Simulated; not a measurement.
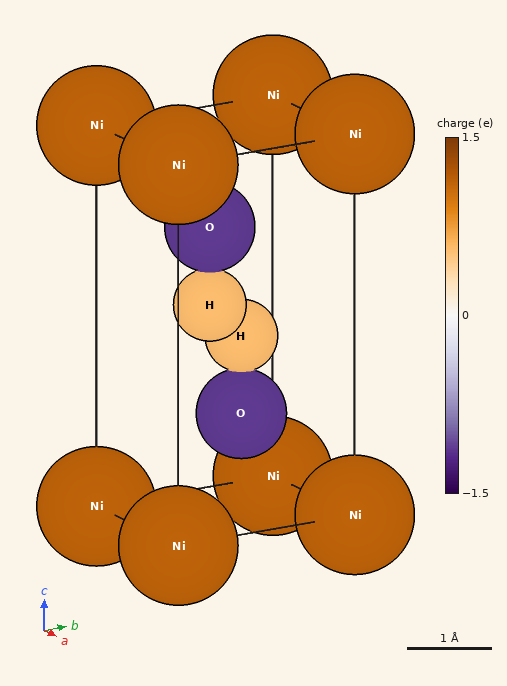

A spheres-only picture of a crystal structure, seen slightly off an axis. The wireframe shows the simulation cell. The atoms of this NiH2O2 cell are coloured by their Bader charge.

Setup: unnamed code, DFT, PAW plane waves, PBE; wavefunction cutoff 420 eV, a 12×12×7 sampling of the Brillouin zone, Gaussian smearing of 0.14 eV, no spin polarisation (a spin-restricted run, not always the ground state).

Q: Which way does the charge move?

A: Most positive: Ni; most negative: O. Charges: about Ni +1.1 e; H +0.6 e; O -1.1 e.

Where the cell comes from: a generated cell, made by putting these elements into a known structure type (the compound may or may not exist in this form). No relaxation was applied. It was the input of a calculation with the program.

At this level of theory the cell isn't at rest (force components up to 2.7 eV/Å), so its distances can differ from those at equilibrium, the more so the softer the solid.

Run time: the run behind this (5 atoms in its input) took 47 s of wall time on one thread (processor not recorded). The program was a development build.
